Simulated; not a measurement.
## Density-of-states calculation, with input and output: PrS

- system: PrS (Fm-3m, 2 atoms in the cell)
- method: DFT PBE, scalar-relativistic, plane waves, PAW, no spin polarisation

It belongs to a series of runs on one base structure; here: no spin, no U: the state that is screened.

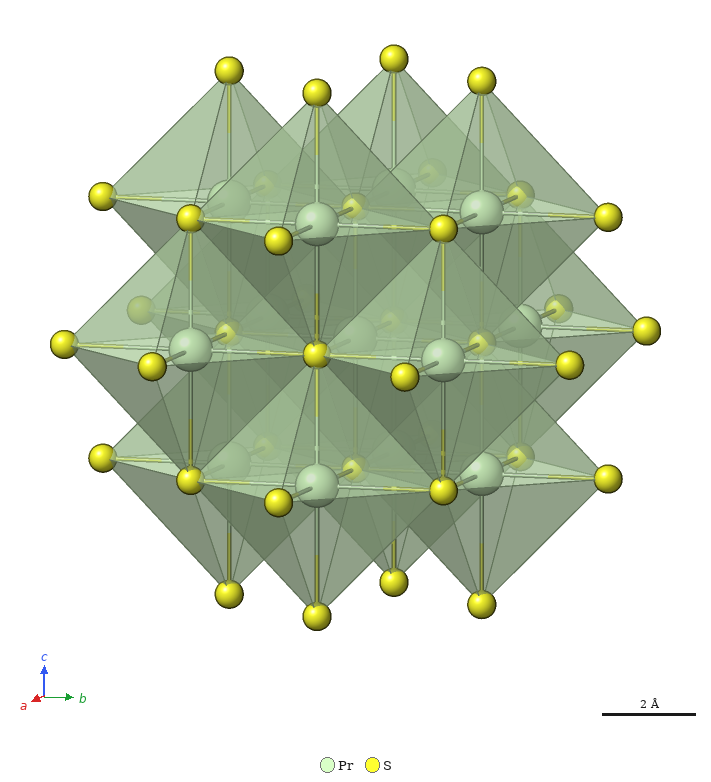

Figure 1. The input geometry (polyhedral view of the cell 4 times as large as that of the calculation, set on its symmetry axes, seen slightly off an axis; polyhedra are completed across the faces of the cell).

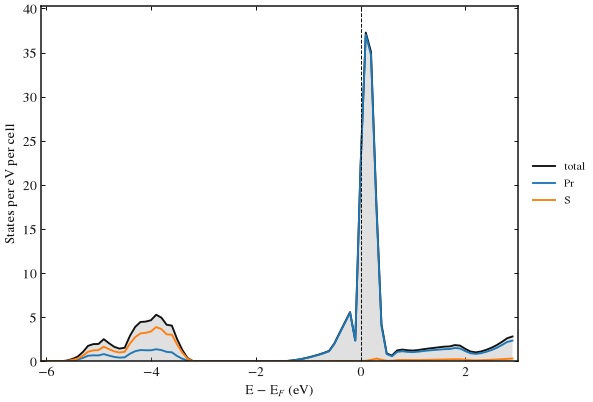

Figure 2. Density of states (projected on Löwdin-orthogonalised atomic shells), with energies from the Fermi level. There are states at the Fermi level: a metal at this level of theory.

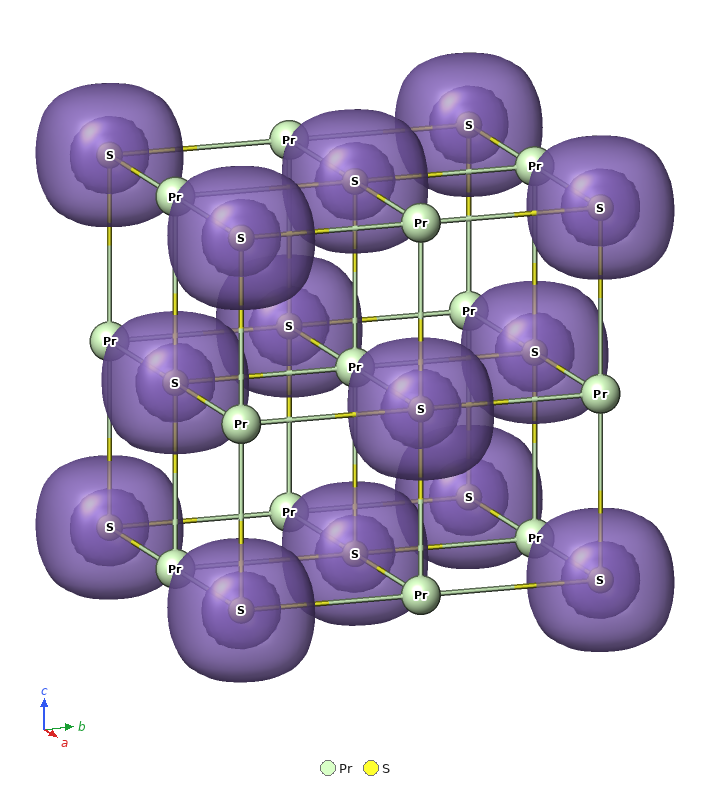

Figure 3. Isosurface of the ELF at 0.75 (purple), seen slightly off an axis. Only the valence region is drawn (cores and ρ < 0.01 e/Å³ removed). Sticks mark near contacts. The outline is the cell set on symmetry axes. Along the contacts the grid gives the following. Pr–S (2.87 Å): the ELF peaks at about 0.85 in the valence shell of S, 0.8 Å from its nucleus, and drops to about 0.15 between the two atoms; a polar contact without a shared pair, in a metal. The plotted fields are those of the smooth pseudo-waves, so they aren't physical inside the PAW spheres.

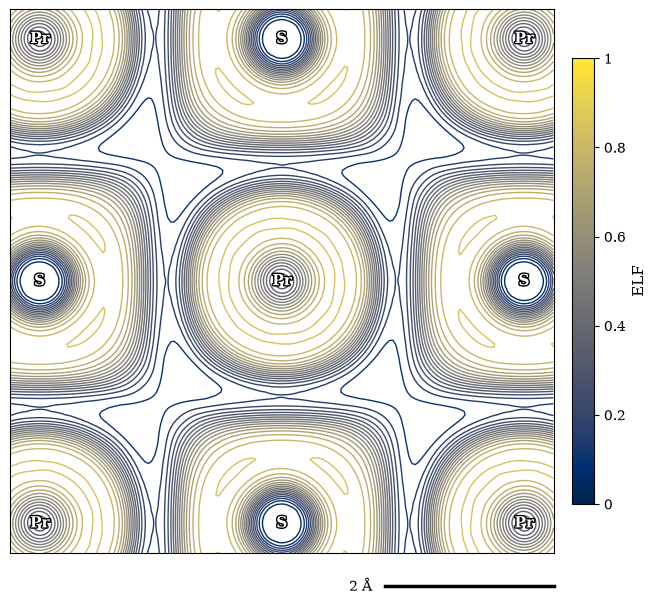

Figure 4. Electron localisation function on the (100) plane of the conventional cell. Pr–S (2.87 Å): the ELF peaks at about 0.85 in the valence shell of S, 0.8 Å from its nucleus, and drops to about 0.15 between the two atoms (a polar contact without a shared pair, in a metal). The strong features right at Pr lie inside the PAW spheres (semicore, d or f shells) and say nothing about bonding.

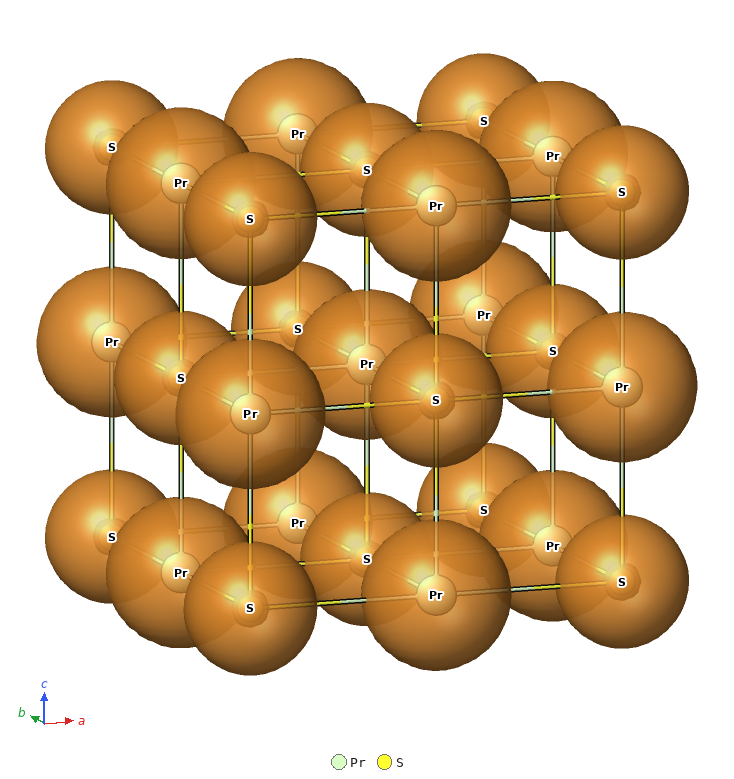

Figure 5. Isosurface of the valence pseudo-density at 0.6 e/Å³ (orange), seen slightly off an axis. Sticks mark near contacts. The outline is the cell set on symmetry axes. At this value the density breaks into separate islands; it holds about 60 % of the electrons treated as valence (semicore included). It is pinched off along the Pr–S (2.87 Å) contacts. On the grid the lowest density along these lines, outside the cores, is 0.26 e/Å³ (Pr–S, 2.87 Å).

The input and output of the run follow.

**Input file**
```yaml
crystal:
  lattice:
    - [0.0, 2.8699998786, 2.8699998786]
    - [2.8699998786, 0.0, 2.8699998786]
    - [2.8699998786, 2.8699998786, 0.0]
  atoms:
    - { symbol: Pr, position: [0.5, 0.5, 0.5] }
    - { symbol: S, position: [0.0, 0.0, 0.0] }
basis:
  ecutwfc: 420
  ecutrho_ratio: 4
kpoints:
  mp_grid: { grid: [6, 6, 6] }
hamiltonian:
  xc: pbe
scf:
  occupations: { method: gaussian, width: 0.05 }
  n_extra_bands: 19
output:
  forces: true
  stress: true
  eigenvalues: true
  populations: true
  hubbard: { sites: [{ species: Pr, l: f }] }
  dos: { projected: true, de: 0.02 }
  write_density: true
  write_potential: true
  elf: true
  volumetric_format: npy
```

Run as:
```bash
dft run input.yaml --threads 4 --pin off --max-ram 6144MiB --backend cpu --events-out ev --progress --plain --runs-dir out
```

**What the program printed**
```
Pr: projections on atomic orbitals take those of the free atom [Kr 4d10] 4f3 5s2 5p6 5d0 6s2, of charge +0.00 (hamiltonian.pseudopotentials.projection_atoms); the dataset's partial waves leave at most 1.4e-3 of an orbital's norm unspanned inside its sphere
scf.n_extra_bands = 19 over 10 filled bands (N_el = 19.0): the run solves 29 bands
Engine: dft, aarch64-unknown-linux-gnu
Pseudopotentials: kind: paw
Pseudopotential: Pr, paw, valence charge 13, recommended cutoff 420 eV (normal), Pr.paw
Pseudopotential: S, paw, valence charge 6, recommended cutoff 420 eV (normal), S.paw
Functional definition: PBE
  parameter kappa = 0.804
  parameter beta = 0.06672455060314922
  exchange = pbe_x(kappa = kappa, mu = beta*pi^2/3)
  correlation = pbe_c(beta = beta)
Crystal: 2 atoms, lattice volume = 47.280 Å³
Basis set: ecut = 420 eV, 941 PW (Γ), exchange–correlation on 60×60×60 points (8 copies of the dense FFT grid, shifted against one another)
Bands: 29, of which v1, the nominal top of the filled ones, is band 10 counted from 1 (9 counted from 0)
Symmetry: 48 space group operations
Space group: Fm-3m (ITA 225), of the structure as read, at distance tolerance 3.6e-5 Å
k-points: 16 of 216
Non-local potential: Pr, projectors of the file, l = 0: 3, l = 1: 2, l = 2: 2, l = 3: 3
Non-local potential: S, projectors of the file, l = 0: 2, l = 1: 2, l = 2: 2
PAW form: soft (Blöchl's): semilocal exchange-correlation on the pseudo side does not see the compensation charge
PAW one-centre angular grid: Pr, 590 points (default); XC on 64 Gauss nodes
PAW one-centre angular grid: S, 110 points (default); XC on 64 Gauss nodes
Initial density: superposition of atomic densities (neutral atoms: chi_scale 0, normalization atom), corrected by the library's trained network
Initial wavefunctions: pseudopotential atomic-orbital guess
Functional: x = pbe(κ = 0.804, μ = 0.2195149727645171), c = pbe(β = 0.06672455060314922)
SCF iter   1: F=—  HF=-7840.189804 eV  |F-HF|=—  |Δ(HF+E_count)|=         —  Δρ=1.12e-2  dr2=6.04e-2  ethr=1.77e-3  ⟨swp⟩=5.9  Hψ=2345  notcnv=0  defer=37
preconditioner: auto → Kerker (q_TF=auto, 2.344 Å⁻¹)  [metal: Δε(μ)=0.011 eV  Ē_g=16.051 eV  σ=0.050 eV  W_gap=0.12  n_scr=14 (ndim 8)  ℏωp=22.3 eV  f_vac=0.000  D(μ)=20.67/eV (n_scr^D=536)]
SCF iter   2: F=—  HF=-7840.184220 eV  |F-HF|=—  |Δ(HF+E_count)|=   5.58e-3  Δρ=6.64e-3  dr2=2.25e-2  ethr=3.18e-4  ⟨swp⟩=2.0  Hψ=697  notcnv=0  defer=87
SCF iter   3: F=—  HF=-7840.182277 eV  |F-HF|=—  |Δ(HF+E_count)|=   1.94e-3  Δρ=1.11e-3  dr2=3.42e-4  ethr=1.19e-4  ⟨swp⟩=2.1  Hψ=454  notcnv=0  defer=98
SCF iter   4: F=—  HF=-7840.182290 eV  |F-HF|=—  |Δ(HF+E_count)|=   1.32e-5  Δρ=5.19e-4  dr2=8.44e-5  ethr=1.80e-6  ⟨swp⟩=2.1  Hψ=572  notcnv=0  defer=98
SCF iter   5: F=—  HF=-7840.182305 eV  |F-HF|=—  |Δ(HF+E_count)|=   1.47e-5  Δρ=2.62e-4  dr2=3.08e-5  ethr=4.44e-7  ⟨swp⟩=1.0  Hψ=323  notcnv=0  defer=98
SCF iter   6: F=—  HF=-7840.182303 eV  |F-HF|=—  |Δ(HF+E_count)|=   1.26e-6  Δρ=5.28e-5  dr2=1.14e-6  ethr=1.62e-7  ⟨swp⟩=1.1  Hψ=324  notcnv=0  defer=98
SCF iter   7: F=-7840.182303 eV  HF=-7840.182303 eV  |F-HF|=5.52e-9  |Δ(HF+E_count)|=   6.31e-8  Δρ=6.25e-6  dr2=2.39e-8  ethr=5.26e-10  ⟨swp⟩=11.2  Hψ=2932  notcnv=0
SCF 1 converged in 7 iterations: F = -7840.182303 eV  dr2 = 2.39e-8
  greatest PAW one-centre occupation: 0.982 electrons in one spin orbital (limit 2), on the Pr atom at site 0 (counted from 0), in its partial waves of l = 0
SCF converged after 7 iterations
Free energy (F): -7840.182303 eV
Harris-Foulkes:  -7840.182303 eV  (|F-HF|=5.52e-9)
Internal energy: -7840.156538 eV  (E = F + TS)
E sigma→0 (E₀):  -7840.169421 eV
Entropy (-TS):   -0.025766 eV (-12.883 meV/atom)
Fermi energy:    12.322352 eV
--- Per-component energies (eV) ---
  E_band       = 0.544950
  E_kinetic    = 453.837674
  E_local      = -647.695351  (includes V_loc(G=0)·N_el)
  E_nonlocal   = 87.546537
  E_hartree    = 222.986828
  E_xc         = -322.850703
  E_vxc        = -335.653943  (∫ρ·V_xc dr)
  E_paw        = -6241.812883  (= ΣΔE_a)
  E_vpaw       = -3.465615  (= ΣTr[D̂ρ^β])
  E_aug_tail   = 0.000002  (compensation charges beyond the density's cutoff)
  E_ewald      = -1392.168640
  E_smearing   = -0.025766  (= −TS)
  E_closure    = 0.000000  (closes the sum)
  Σ components = -7840.182303   (vs F -7840.182303, Δ=0.00e0)
--- Forces (eV/Å), atoms counted from 1 ---
  atom   1  Pr     0.00000000     0.00000000    -0.00000000
  atom   2  S     -0.00000000     0.00000000     0.00000000
  max |Σ_I F_I| component: 3.87e-29 eV/Å
--- Stress (GPa, compression-positive) ---
       -4.070583      -0.000000      -0.000000
       -0.000000      -4.070583      -0.000000
       -0.000000       0.000000      -4.070583
  P = ⅓ Tr σ = -4.0706 GPa (-40.706 kbar)
--- Band table (eV; the first three rows and the last of 16) ---
  k-point 0: bands = ["-23.7122", "-5.5826", "-5.5826", "-5.5826", "-1.5794", "9.1949", "9.1949", "9.1949", "12.2256", "12.6030", "12.6030", "12.6030", "12.8449", "12.8449", "12.8449", "13.0881", "13.0881", "13.0881", "13.7689", "13.7689", "14.2322", "20.0412", "25.8884", "25.8884", "25.8884", "30.0335", "30.0335", "30.0335", "30.3074"]
  k-point 1: bands = ["-23.6980", "-5.8685", "-5.5957", "-5.5957", "-1.1925", "8.3698", "8.7407", "8.7407", "12.0813", "12.4259", "12.4259", "12.5971", "12.6053", "12.6521", "12.6521", "13.5545", "13.5545", "13.6023", "15.1530", "15.1530", "15.4335", "21.1324", "24.0722", "24.5674", "24.5674", "28.0356", "28.0356", "30.5177", "31.1844"]
  k-point 2: bands = ["-23.6695", "-6.3398", "-5.6213", "-5.6213", "-0.4939", "7.1149", "8.0545", "8.0545", "12.1138", "12.3369", "12.3369", "12.5084", "12.5084", "12.5530", "12.6101", "14.3972", "14.8773", "14.8773", "16.9173", "17.5482", "17.5482", "21.5450", "21.7984", "21.7984", "24.8429", "25.3437", "25.3437", "28.5444", "31.2091"]
  k-point 15: bands = ["-23.6375", "-6.0857", "-5.9166", "-5.9077", "-1.0171", "8.0392", "8.5530", "8.7067", "11.7341", "12.3157", "12.4189", "12.4510", "12.4738", "12.5358", "12.6469", "13.3095", "15.4765", "16.0534", "16.8992", "17.1896", "19.0914", "20.9185", "22.9820", "23.2976", "23.5827", "24.0861", "25.4042", "28.7881", "29.2705"]
--- Löwdin populations: 2 sites ---
  site symbol       q [e]
     0     Pr     13.0620
     1      S      5.8952
  spilling = 0.002253 (of n_electrons = 19.000000)
--- Occupation matrices: 1 shell (Löwdin-built; ε = 2.00e-2, provisional) ---
  Pr0 f_4F: site group Oh (m-3m)
  Pr0 f_4F -      Tr n = 1.2552  λ = 0.154 0.154 0.154 0.195 0.195 0.195 0.209  [3× z(x2-y2) 0.33 (T2u 1.00) T2u(1.00) | 4× z3 0.25 (T1u 0.75) T1u(0.75)]
  Tr n, λ and their labels are of the run-group-symmetrised matrices; stabiliser: 96 of 96 elements of G0×{1,Θ} (closed), max defect 9.8e-16 at τ = 4.2e-3
```

**File populations.tsv**
```
# site	symbol	l	j	q
# orbitals = lowdin
# n_electrons = 19.000000
# spilling = 0.002253
# projection_atom_Pr: [Kr 4d10] 4f3 5s2 5p6 5d0 6s2
0	Pr	0_5S	-	1.948132
0	Pr	0_6S	-	0.345328
0	Pr	1_5P	-	5.971439
0	Pr	2_5D	-	2.286655
0	Pr	3_4F	-	2.510397
1	S	0_3S	-	1.521041
1	S	1_3P	-	4.374198
```

**Summary**

- outcome: converged
- space group (tolerance 0.01 Å): Fm-3m (225)
- electrons treated: 19
- free energy: −7840.1823 eV
- Fermi energy: 12.322 eV
- gap on the k-point mesh: none (metallic)
- pressure: −4.07 GPa
- largest force (length of the vector): under 0.001 eV/Å
- hardware: 4 threads of Arm Neoverse V2, 24 GiB of memory available, shared host
- wall time: 0.62 s (CPU time 1.7 s)
- peak memory: 0.33 GiB

**Notes**

The f shell of Pr is treated without spin polarisation, U or a localised state, so a metallic result may be an artefact of the set-up.
